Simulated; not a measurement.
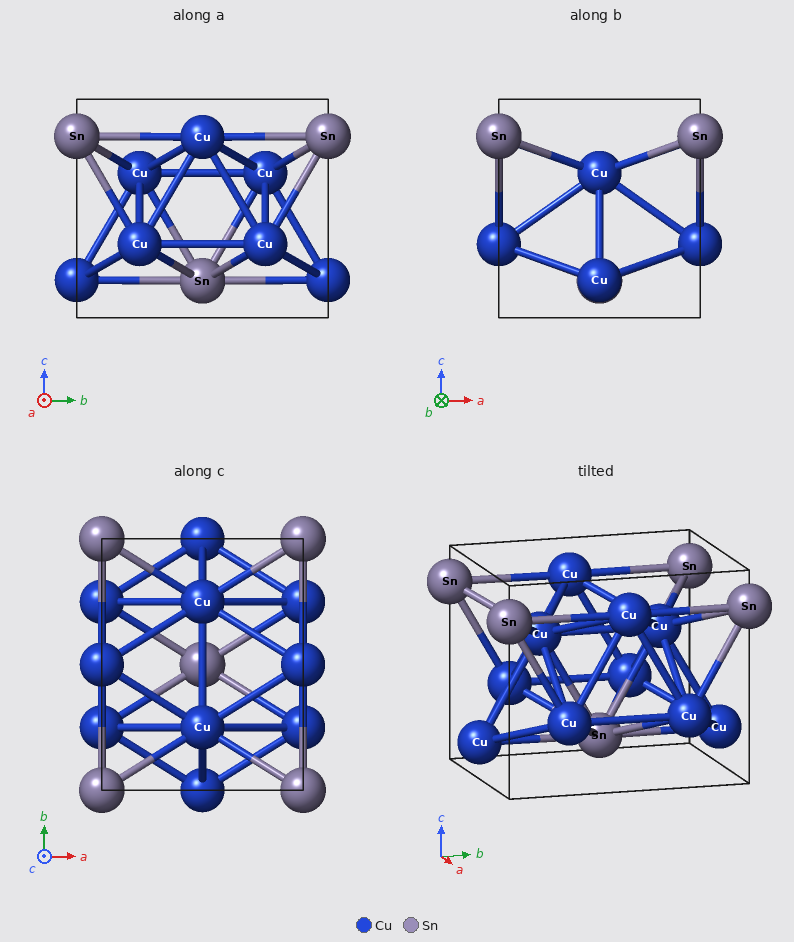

Ball-and-stick drawing of the structure, looking along the a axis, along the b axis, along the c axis and slightly off an axis. The edges of the conventional unit cell are marked.

Lattice parameters: a = 4.352 Å, b = 5.433 Å, c = 4.720 Å, α = 90.00°, β = 90.00°, γ = 90.00°. Put a along x and b in the xy plane.

Give the structure in the form of a POSCAR file, with free fractional coordinates to two decimals.

Answer.
```
Cu Sn
1.0
     4.352    0.000    0.000
     0.000    5.433    0.000
     0.000    0.000    4.720
Cu Sn
6 2
Direct
  0.00 0.75 0.34
  0.00 0.25 0.34
  0.50 0.25 0.66
  0.50 0.75 0.66
  0.50 0.00 0.17
  0.00 0.50 0.83
  0.00 0.00 0.83
  0.50 0.50 0.17
```

The structure is a generated cell, made by putting these elements into a known structure type (the compound may or may not exist in this form); no relaxation was done. It went into a calculation with the program.

At this level of theory the cell isn't at rest (compressed, at 5 GPa), so its distances can differ from those at equilibrium, the more so the softer the solid.

The run behind this (8 atoms in its input) took 1.9 min of wall time on 4 threads (processor not recorded). The program was a development build.
